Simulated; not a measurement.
# What a change does: single-point calculation on Mo

System: Mo (2 atoms in the cell).
Method of run 1: DFT with PBE, PAW plane waves, no spin polarisation.

The structure is a deliberately distorted cell. Text and figures count atoms from 1; the logs count them from 0 in places.

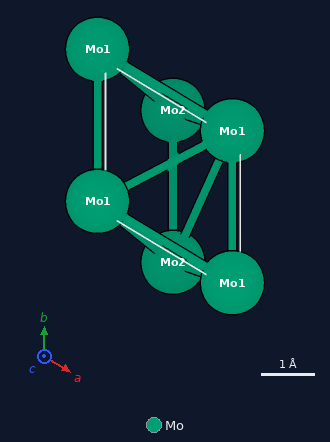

Figure 1. The input geometry (ball-and-stick view of the cell of the calculation, set on other vectors, along the c axis; atoms are numbered from 1 in the order of the input).

### Input, run 1
```yaml
crystal:
  lattice:
    - [-2.122493, 4.226707, 2.060228]
    - [2.122937, -0.022448, 2.105567]
    - [2.102952, 2.104814, -0.002462]
  atoms:
    - { symbol: Mo, position: [0.941854, 0.891744, 0.999345] }
    - { symbol: Mo, position: [0.442292, 0.493763, 0.058031] }
kpoints:
  mp_grid: { grid: [4, 7, 7], shift: [0.5, 0.0, 0.0] }
magnetization:
  spin_polarized: false
scf:
  occupations: { method: gaussian, width: 0.0493 }
hamiltonian:
  pseudopotentials: { kind: paw }
  xc: pbe
basis:
  ecutwfc: 420
output:
  forces: true
  stress: true
  eigenvalues: true
  write_density: true
  write_potential: true
  elf: true
  volumetric_format: npy
```

Command:
```bash
dft run input.yaml --threads 1 --pin off --max-ram 2560MiB --backend cpu --events-out ev --progress --plain --runs-dir out
```

Hardware: 1 thread of an x86-64 CPU, shared host.

### Output, shortened to warnings, some set-up lines, iterations and results (run 1)
```
Basis set: ecut = 420 eV, 705 PW (Γ), exchange–correlation on 72×40×40 points (8 copies of the dense FFT grid, shifted against one another)
Symmetry: 2 space group operations
k-points: 98 of 196
Initial density: superposition of atomic densities (neutral atoms: chi_scale 0, normalization atom), corrected by the library's trained network
[...]
SCF iter   1: F=—  HF=-9910.712031 eV  |F-HF|=—  |Δ(HF+E_count)|=         —  Δρ=5.15e-3  dr2=6.63e-3  ethr=1.77e-3  ⟨swp⟩=5.3  Hψ=7872  notcnv=0
SCF iter   2: F=—  HF=-9910.711862 eV  |F-HF|=—  |Δ(HF+E_count)|=   1.69e-4  Δρ=2.93e-3  dr2=2.23e-3  ethr=2.37e-5  ⟨swp⟩=1.4  Hψ=2748  notcnv=0
SCF iter   3: F=—  HF=-9910.711742 eV  |F-HF|=—  |Δ(HF+E_count)|=   1.20e-4  Δρ=3.60e-4  dr2=3.31e-5  ethr=7.98e-6  ⟨swp⟩=2.0  Hψ=2358  notcnv=0
SCF iter   4: F=—  HF=-9910.711739 eV  |F-HF|=—  |Δ(HF+E_count)|=   3.49e-6  Δρ=8.16e-5  dr2=1.79e-6  ethr=1.18e-7  ⟨swp⟩=2.4  Hψ=3135  notcnv=0
SCF iter   5: F=—  HF=-9910.711739 eV  |F-HF|=—  |Δ(HF+E_count)|=   3.36e-7  Δρ=2.28e-5  dr2=1.12e-7  ethr=6.41e-9  ⟨swp⟩=2.9  Hψ=3086  notcnv=0
SCF iter   6: F=-9910.711739 eV  HF=-9910.711739 eV  |F-HF|=9.62e-10  |Δ(HF+E_count)|=   9.52e-9  Δρ=3.61e-6  dr2=4.19e-9  ethr=3.57e-10  ⟨swp⟩=7.2  Hψ=9540  notcnv=0
SCF 1 converged in 6 iterations: F = -9910.711739 eV  dr2 = 4.19e-9
SCF converged after 6 iterations
Free energy (F): -9910.711739 eV
Harris-Foulkes:  -9910.711739 eV  (|F-HF|=9.62e-10)
Internal energy: -9910.707087 eV  (E = F + TS)
E sigma→0 (E₀):  -9910.709413 eV
Entropy (-TS):   -0.004652 eV (-2.326 meV/atom)
Fermi energy:    16.749919 eV
--- Per-component energies (eV) ---
  E_band       = -216.507724
  E_kinetic    = 870.566817
  E_local      = -1839.196127  (includes V_loc(G=0)·N_el)
  E_nonlocal   = 285.395507
  E_hartree    = 602.643132
  E_xc         = -362.353080
  E_vxc        = -451.754335  (∫ρ·V_xc dr)
  E_paw        = -6401.771346  (= ΣΔE_a)
  E_vpaw       = -286.807539  (= ΣTr[D̂ρ^β])
  E_aug_tail   = 0.000086  (compensation charges beyond the density's cutoff)
  E_ewald      = -3065.992075
  E_smearing   = -0.004652  (= −TS)
  E_closure    = 0.000000  (closes the sum)
  Σ components = -9910.711739   (vs F -9910.711739, Δ=0.00e0)
--- Forces (eV/Å), atoms counted from 1 ---
  atom   1  Mo    -0.04090315    -0.14950978    -0.12768831
  atom   2  Mo     0.04090315     0.14950978     0.12768831
  max |Σ_I F_I| component: 0.00e0 eV/Å
--- Stress (GPa, compression-positive) ---
      -30.224970      -0.380464      -0.946982
       -0.380464     -22.560908      -1.946101
       -0.946981      -1.946101     -25.091236
  P = ⅓ Tr σ = -25.9590 GPa (-259.590 kbar)
```

Run 2 used a changed input.

### The two runs side by side

| quantity | run 1 | run 2 |
| --- | --- | --- |
| outcome | converged | converged |
| free energy per atom (eV) | −4955.3559 | −4955.3567 |
| energy per atom, smearing taken to zero (eV) | −4955.3547 | −4955.3555 |
| pressure (GPa) | −25.96 | −25.96 |
| largest force (eV/Å) | 0.201 | 0.201 |
| SCF iterations | 6 | 6 |
| irreducible k-points | 98 | 98 |
| plane waves at Γ | 705 | 959 |
| wall time (shared host) | 4.2 s | 5.1 s |

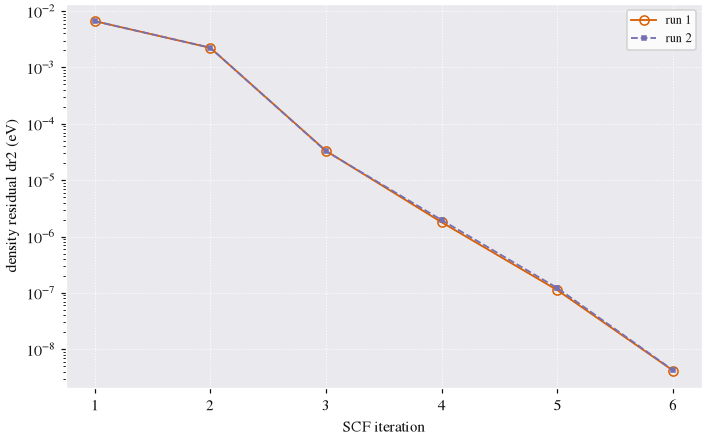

Figure 2. Convergence of the two runs: density residual dr2 against the SCF iteration. Run 1 takes 6 iterations in all, and run 2 takes 6.

Which change of the input explains these differences?

The change (lines with − go, lines with + come):
```diff
-  ecutwfc: 420
+  ecutwfc: "36.7 Ry"
```

The free energy of run 2 is 0.8 meV per atom lower, which measures how much it depends on this numerical setting. More plane waves can only lower the energy of a fixed Hamiltonian, so the higher cutoff gives the lower value. The number of SCF iterations is the same. The plane waves at Γ go from 705 to 959.

### Output, shortened to warnings, some set-up lines, iterations and results (run 2)
```
Basis set: ecut = 499.3289376138798 eV, 959 PW (Γ), exchange–correlation on 80×48×48 points (8 copies of the dense FFT grid, shifted against one another)
Symmetry: 2 space group operations
k-points: 98 of 196
Initial density: superposition of atomic densities (neutral atoms: chi_scale 0, normalization atom), corrected by the library's trained network
[...]
SCF iter   1: F=—  HF=-9910.713666 eV  |F-HF|=—  |Δ(HF+E_count)|=         —  Δρ=5.17e-3  dr2=6.62e-3  ethr=1.77e-3  ⟨swp⟩=5.5  Hψ=7947  notcnv=0
SCF iter   2: F=—  HF=-9910.713483 eV  |F-HF|=—  |Δ(HF+E_count)|=   1.83e-4  Δρ=2.93e-3  dr2=2.24e-3  ethr=2.36e-5  ⟨swp⟩=1.4  Hψ=2742  notcnv=0
SCF iter   3: F=—  HF=-9910.713360 eV  |F-HF|=—  |Δ(HF+E_count)|=   1.24e-4  Δρ=3.58e-4  dr2=3.27e-5  ethr=7.98e-6  ⟨swp⟩=2.0  Hψ=2334  notcnv=0
SCF iter   4: F=—  HF=-9910.713358 eV  |F-HF|=—  |Δ(HF+E_count)|=   1.26e-6  Δρ=8.45e-5  dr2=1.96e-6  ethr=1.17e-7  ⟨swp⟩=2.4  Hψ=3121  notcnv=0
SCF iter   5: F=—  HF=-9910.713358 eV  |F-HF|=—  |Δ(HF+E_count)|=   3.92e-7  Δρ=2.43e-5  dr2=1.22e-7  ethr=6.99e-9  ⟨swp⟩=3.0  Hψ=3109  notcnv=0
SCF iter   6: F=-9910.713358 eV  HF=-9910.713358 eV  |F-HF|=9.59e-10  |Δ(HF+E_count)|=   9.94e-9  Δρ=3.68e-6  dr2=4.25e-9  ethr=3.57e-10  ⟨swp⟩=7.3  Hψ=9907  notcnv=0
SCF 1 converged in 6 iterations: F = -9910.713358 eV  dr2 = 4.25e-9
SCF converged after 6 iterations
Free energy (F): -9910.713358 eV
Harris-Foulkes:  -9910.713358 eV  (|F-HF|=9.59e-10)
Internal energy: -9910.708705 eV  (E = F + TS)
E sigma→0 (E₀):  -9910.711031 eV
Entropy (-TS):   -0.004653 eV (-2.327 meV/atom)
Fermi energy:    16.749773 eV
--- Per-component energies (eV) ---
  E_band       = -216.523443
  E_kinetic    = 870.570860
  E_local      = -1839.184099  (includes V_loc(G=0)·N_el)
  E_nonlocal   = 285.390429
  E_hartree    = 602.632291
  E_xc         = -362.355840
  E_vxc        = -451.758109  (∫ρ·V_xc dr)
  E_paw        = -6401.770277  (= ΣΔE_a)
  E_vpaw       = -286.808847  (= ΣTr[D̂ρ^β])
  E_aug_tail   = 0.000006  (compensation charges beyond the density's cutoff)
  E_ewald      = -3065.992075
  E_smearing   = -0.004653  (= −TS)
  E_closure    = 0.000000  (closes the sum)
  Σ components = -9910.713358   (vs F -9910.713358, Δ=0.00e0)
--- Forces (eV/Å), atoms counted from 1 ---
  atom   1  Mo    -0.04085525    -0.14959963    -0.12779551
  atom   2  Mo     0.04085525     0.14959963     0.12779551
  max |Σ_I F_I| component: 0.00e0 eV/Å
--- Stress (GPa, compression-positive) ---
      -30.230982      -0.381033      -0.948785
       -0.381033     -22.564820      -1.946657
       -0.948784      -1.946657     -25.096823
  P = ⅓ Tr σ = -25.9642 GPa (-259.642 kbar)
```

For both runs: The cell is under a tension of 26 GPa at this level, so it is not at its volume of zero pressure.
